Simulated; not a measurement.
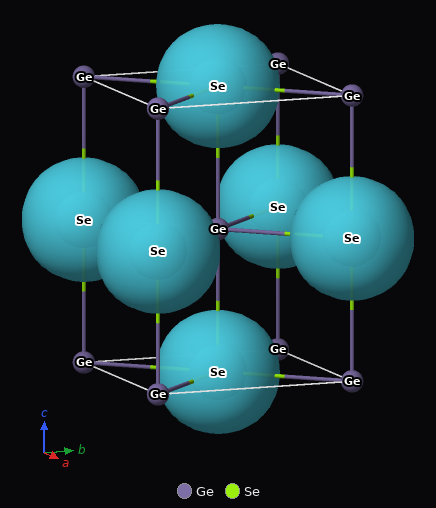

GeSe. Isosurface of the ELF at 0.65 (cyan), seen slightly off an axis. Only the valence region is drawn (cores and ρ < 0.01 e/Å³ removed). Sticks mark near contacts.

Space group Immm; started from the rocksalt prototype, which need not be the ambient phase; changed on purpose from its base cell (shear xy strain -3.6%).

The calculation used DFT, PBE, plane waves, PAW.

```
Ge Se
1.0
     2.76015    2.76015    0.00000
    -2.86163    2.86163    0.00000
     0.00000    0.00000    5.62178
Ge Se
2 2
Cartesian
  0.0000 0.0000 0.0000
  -0.0507 2.8109 2.8109
  -0.0507 2.8109 0.0000
  0.0000 0.0000 2.8109
```

**What do the ELF domains correspond to?**

At this value the surface marks out two regions wrapped around Se (the valence shell of each), counted in one cell of 4 atoms. Regions shared between cells count once.

Values along some short contacts:
Ge–Se (2.81 Å): the ELF is about 0.50 at the midpoint.

Timing: the PBE single point behind this (2 atoms in its input) needed 5.8 s on 4 threads (processor not recorded). The command was `dft run input.yaml --threads 4 --pin off --max-ram 3686MiB --backend cpu --events-out ev --progress --plain --runs-dir out`. The program was a development build.
